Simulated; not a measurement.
## Single-point calculation of W

The run: single-point calculation of W (1 atom in the cell). Method and program: DFT, PBE, plane waves, PAW, no spin polarisation.

Some settings of this run were made unusual or wrong on purpose.

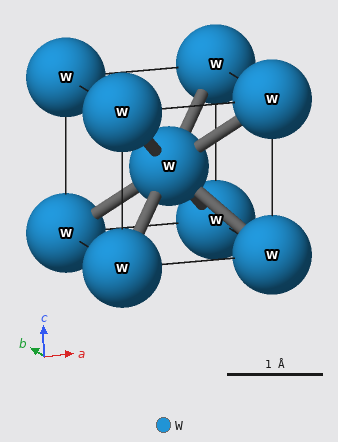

The structure as given in the input (ball-and-stick view of the cell 2 times as large as that of the calculation, set on its symmetry axes, seen slightly off an axis). Near neighbours in the crystal (not all of them lie inside the picture): W has 8 W at 1.46 Å.

## What the run reported

```json
{"quantity": "outcome", "value": "converged"}
{"quantity": "space group (tolerance 0.01 Å)", "value": "Im-3m (229)"}
{"quantity": "electrons treated", "value": "14"}
{"quantity": "free energy", "value": "−10151.7049 eV"}
{"quantity": "Fermi energy", "value": "149.742 eV"}
{"quantity": "gap on the k-point mesh", "value": "none (metallic)"}
{"quantity": "pressure", "value": "31998.39 GPa"}
{"quantity": "largest force (length of the vector)", "value": "under 0.001 eV/Å"}
{"quantity": "hardware", "value": "2 threads of Arm Neoverse V1, 24 GiB of memory available, shared host"}
{"quantity": "wall time", "value": "3.1 s (CPU time 5.9 s)"}
{"quantity": "peak memory", "value": "0.29 GiB"}
```

## Diagnosis

The input was spoiled on purpose: a lattice far too small (`crystal.lattice`). The atoms are squeezed together and the pressure is enormous. The program still converged; that alone doesn't make its numbers results for the intended system. Warnings of the run: the k-point mesh lowers the symmetry that the run can use.

## Input
```yaml
crystal:
  lattice:
    - [1.45895893, 0.0, 0.0]
    - [-0.48631964, 1.37551967, 0.0]
    - [0.48631964, 0.68775984, 1.19123498]
  atoms:
    - { symbol: W, position: [0.0, 0.0, 0.0] }
basis:
  ecutwfc: 420
kpoints:
  mp_grid: { grid: [13, 13, 15] }
hamiltonian:
  xc: pbe
scf:
  occupations: { method: gaussian, width: 0.1 }
  max_iter: 60
output:
  forces: true
  eigenvalues: true
  stress: true
```

Launch command:
```bash
dft run input.yaml --threads 2 --pin off --max-ram 5632MiB --backend cpu --events-out ev --progress --plain --runs-dir out
```

## The program's output
```
Warning: crystal.symmetry: narrowed to the stabiliser of the k-point mesh — unitary ops 48 → 4; excluded 44 operations that carry a point of the 13×13×15 mesh (shift [0, 0, 0]) off the mesh (the run samples exactly the mesh kpoints.mp_grid names, as under crystal.symmetry.detect: false, and its converged state has the mesh's symmetry, not the crystal's; ε∞, the Born charges and the force constants of a linear response (`dielectric:` by the response, `phonons.method: dfpt`) are averaged over those of the crystal's operations that the state keeps within a tolerance, where `mesh_tensors`, `unaveraged_element` or `gamma_mean_max_change_ev_ang2` stands beside them; a row that `dielectric.field_direction` solves alone is averaged likewise, with nothing beside; a Γ-centred mesh of equal divisions is mapped onto itself by every operation and keeps the whole group, as does a half-shifted one under kpoints.further_shifts: images)
Engine: dft, aarch64-unknown-linux-gnu
Pseudopotentials: kind: paw
Pseudopotential: W, paw, valence charge 14, recommended cutoff 420 eV (normal), W.paw
Functional definition: PBE
  parameter kappa = 0.804
  parameter beta = 0.06672455060314922
  exchange = pbe_x(kappa = kappa, mu = beta*pi^2/3)
  correlation = pbe_c(beta = beta)
Crystal: 1 atoms, lattice volume = 2.391 Å³
Basis set: ecut = 420 eV, 43 PW (Γ), exchange–correlation on 20×20×20 points (8 copies of the dense FFT grid, shifted against one another)
Bands: 11, of which v1, the nominal top of the filled ones, is band 7 counted from 1 (6 counted from 0)
Symmetry: 4 space group operations
k-points: 686 of 2535
Non-local potential: W, projectors of the file, l = 0: 3, l = 1: 2, l = 2: 2, l = 3: 1
PAW form: soft (Blöchl's): semilocal exchange-correlation on the pseudo side does not see the compensation charge
PAW one-centre angular grid: W, 590 points (default); XC on 64 Gauss nodes
Initial density: superposition of atomic densities (neutral atoms: chi_scale 0, normalization atom), corrected by the library's trained network
Initial wavefunctions: pseudopotential atomic-orbital guess
Functional: x = pbe(κ = 0.804, μ = 0.2195149727645171), c = pbe(β = 0.06672455060314922)
SCF iter   1: F=—  HF=-9802.259946 eV  |F-HF|=—  |Δ(HF+E_count)|=         —  Δρ=9.23e0  dr2=4.35e2  ethr=1.77e-3  ⟨swp⟩=5.2  Hψ=54527  notcnv=0
preconditioner: auto → none  [metal: Δε(μ)=0.056 eV  Ē_g=77.360 eV  σ=0.100 eV  W_gap=0.31  n_scr=0 (ndim 8)  ℏωp=83.1 eV  f_vac=0.059  D(μ)=0.19/eV (n_scr^D=0)]
SCF iter   2: F=—  HF=-9977.697662 eV  |F-HF|=—  |Δ(HF+E_count)|=    1.75e2  Δρ=3.38e0  dr2=4.69e1  ethr=1.77e-3  ⟨swp⟩=5.1  Hψ=35112  notcnv=0  defer=122
SCF iter   3: F=—  HF=-10152.091906 eV  |F-HF|=—  |Δ(HF+E_count)|=    1.74e2  Δρ=4.67e-1  dr2=1.54e0  ethr=1.77e-3  ⟨swp⟩=5.4  Hψ=36306  notcnv=0  defer=161
SCF iter   4: F=—  HF=-10151.697445 eV  |F-HF|=—  |Δ(HF+E_count)|=   3.94e-1  Δρ=1.96e-2  dr2=2.23e-3  ethr=1.77e-3  ⟨swp⟩=2.9  Hψ=18274  notcnv=0  defer=189
SCF iter   5: F=—  HF=-10151.704834 eV  |F-HF|=—  |Δ(HF+E_count)|=   7.39e-3  Δρ=4.64e-3  dr2=7.91e-5  ethr=1.59e-5  ⟨swp⟩=2.1  Hψ=14424  notcnv=0  defer=185
SCF iter   6: F=—  HF=-10151.704915 eV  |F-HF|=—  |Δ(HF+E_count)|=   8.06e-5  Δρ=3.60e-4  dr2=9.21e-7  ethr=5.65e-7  ⟨swp⟩=2.1  Hψ=12662  notcnv=0  defer=185
SCF iter   7: F=-10151.704919 eV  HF=-10151.704919 eV  |F-HF|=5.53e-9  |Δ(HF+E_count)|=   4.08e-6  Δρ=3.33e-5  dr2=3.38e-9  ethr=7.14e-10  ⟨swp⟩=8.5  Hψ=52074  notcnv=0
the search or the solves at the SCF's close seem to have found levels that the self-consistency loop had missed (the run counts 1). By its estimate they hold under 1e-12 electrons; where the run keeps them, the occupations were computed again with them
SCF 1 converged in 7 iterations: F = -10151.704919 eV  dr2 = 3.38e-9
  greatest PAW one-centre occupation: 1.120 electrons in one spin orbital (limit 2), on the W atom at site 0 (counted from 0), in its partial waves of l = 2
SCF converged after 7 iterations
Free energy (F): -10151.704919 eV
Harris-Foulkes:  -10151.704919 eV  (|F-HF|=5.53e-9)
Internal energy: -10151.704129 eV  (E = F + TS)
E sigma→0 (E₀):  -10151.704524 eV
Entropy (-TS):   -0.000790 eV (-0.790 meV/atom)
Fermi energy:    149.741658 eV
--- Per-component energies (eV) ---
  E_band       = 1356.134199
  E_kinetic    = 814.944685
  E_local      = 913.028801  (includes V_loc(G=0)·N_el)
  E_nonlocal   = 130.786565
  E_hartree    = 5.912672
  E_xc         = -326.500950
  E_vxc        = -310.261543  (∫ρ·V_xc dr)
  E_paw        = -8641.451906  (= ΣΔE_a)
  E_vpaw       = -204.189366  (= ΣTr[D̂ρ^β])
  E_aug_tail   = -0.000109  (compensation charges beyond the density's cutoff)
  E_ewald      = -3048.423887
  E_smearing   = -0.000790  (= −TS)
  E_closure    = 0.000000  (closes the sum)
  Σ components = -10151.704919   (vs F -10151.704919, Δ=0.00e0)
--- Forces (eV/Å), atoms counted from 1 ---
  atom   1  W      0.00000000     0.00000000     0.00000000
  max |Σ_I F_I| component: 0.00e0 eV/Å
--- Stress (GPa, compression-positive) ---
    32019.279931      -9.680986     -11.079144
       -9.680986   32012.434440     -15.668276
      -11.079143     -15.668274   31963.464055
  P = ⅓ Tr σ = 31998.3928 GPa (319983.928 kbar)
--- Band table (eV; the first three rows and the last of 686) ---
  k-point 0: bands = ["16.8612", "120.8026", "120.8040", "120.8062", "127.7932", "127.7954", "127.7978", "138.1312", "138.1316", "155.0368", "155.0389"]
  k-point 1: bands = ["17.5998", "114.2968", "116.1356", "119.9314", "126.2049", "131.0229", "133.5357", "136.0673", "138.7015", "156.7404", "157.3347"]
  k-point 2: bands = ["19.6952", "103.6972", "110.2779", "117.9011", "122.5229", "129.4719", "137.4599", "140.1424", "142.5778", "161.5094", "163.1694"]
  k-point 685: bands = ["63.7143", "73.7613", "74.5668", "74.6544", "87.2721", "90.6108", "174.7363", "175.0700", "175.3955", "194.0219", "198.3894"]
```
